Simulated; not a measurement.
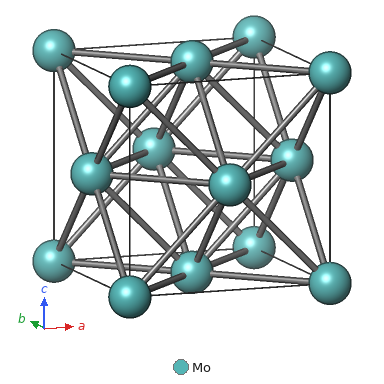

System: Mo, space group Fm-3m (No. 225). The picture shows the conventional cell.

Starting cell:
```
CELL_PARAMETERS angstrom
0.00000 2.00833 2.00833
2.00833 0.00000 2.00833
2.00833 2.00833 0.00000
ATOMIC_POSITIONS crystal
Mo 0.00000 0.00000 0.00000
```

Method: plane-wave DFT, scalar-relativistic PAW made under PBE with cores redone for the functional, no dispersion; the given relaxed cell is scaled uniformly, energy at zero smearing counts from the unscaled cell, pressure at the given Fermi-Dirac smearing is positive in compression. Level: revPBE, no spin polarisation.

wave cutoff 420 eV; smearing width 0.1 eV; k mesh 15×15×15.

V(given) is 16.20 Å³/atom.

Predict the energy change per atom and pressure against V/V(given). The V/V(given) takes the values 0.88, 0.92, 0.96, 1.00, 1.04, 1.08, 1.12.

A third-order Birch–Murnaghan fit gives V0 = 16.20 Å³/atom, B0 = 232 GPa and B′ = 4.0. The energy change per atom is 210 meV at V/V(given) 0.88 and 139 meV at 1.12; the lowest computed point is at V/V(given) 1.00 (0 meV), in a single well. The pressure falls from 38.51 GPa at V/V(given) 0.88 to −20.53 GPa at 1.12, and changes sign near 1.00.

```
V/V(given)  energy change per atom (meV)  pressure (GPa)
      0.88                           210           38.51
      0.92                            87           23.17
      0.96                            20           10.58
      1.00                             0            0.26
      1.04                            18           -8.15
      1.08                            66          -14.99
      1.12                           139          -20.53
```

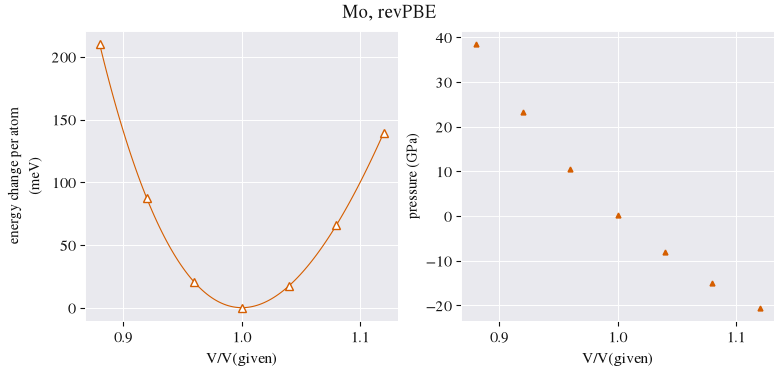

Run times: 7 timed runs behind this (revPBE equation of state) took 0.63 to 0.79 s of wall time each (median 0.65 s), on 2 threads (processor not recorded). The program was a development build.
